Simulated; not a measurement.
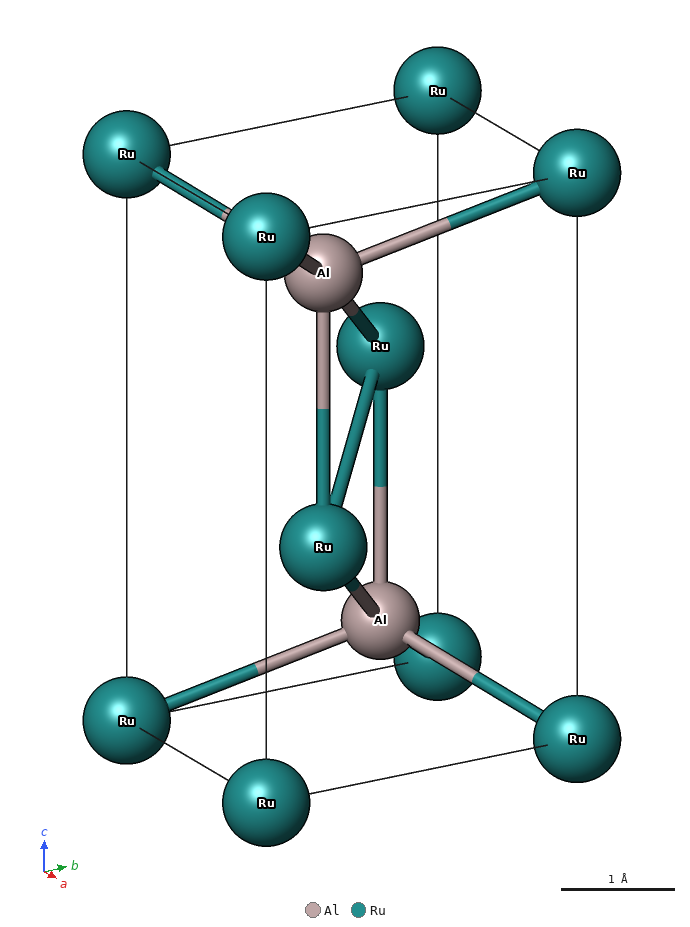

The image is a ball-and-stick drawing of a crystal, viewed slightly off an axis. The edges of the conventional unit cell are marked. Cell: a = 4.11 Å, b = 4.11 Å, c = 5.13 Å, α = 90.00°, β = 90.00°, γ = 120.00°.

Its origin is a structure type filled with these elements by a generator (whether the compound takes this form wasn't checked). Earlier steps of the study may have refined or changed the cell and positions. The program was used for an electronic-structure calculation on it.

**State composition, symmetry and coordination.**

Formula: Al$_{2}$Ru$_{3}$. Space group P-3m1 (No. 164), lattice primitive hexagonal. The cell comprises 1 formula unit: 2 Al, 3 Ru. The coordination, counted out to bonding distance, is Al 11 and Ru 6 to 8 (mean 7.3). Some metal-metal contacts may not be counted.

Calculation details: DFT PBE, scalar-relativistic, plane waves, PAW; an energy cutoff of 420 eV, a 12×12×8 mesh of k-points, Gaussian smearing of 0.1 eV, no spin polarisation.

**What is the electronic character?**

No gap: in this calculation bands cross the Fermi level.

**Predict the Bader charges.**

Al +1.90 e; Ru -1.79 to -1.01 e.

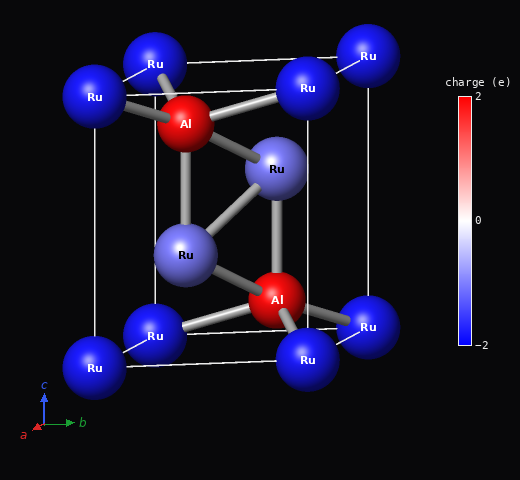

The atoms coloured by those charges. The run's cell of 5 atoms is drawn.

**Is the structure relaxed at this level of theory?**

Yes. The largest force is 0.01 eV/Å. The pressure is 0.0 GPa, close to zero.

Cost: the PBE single point behind this (5 atoms in its input) needed 95 s on one thread of Arm Neoverse V1, with a peak memory of 0.64 GiB. Command: `dft run input.yaml --threads 1 --pin off --max-ram 2560MiB --backend cpu --events-out ev --progress --plain --runs-dir out`. The host was shared, and the program was a development build.
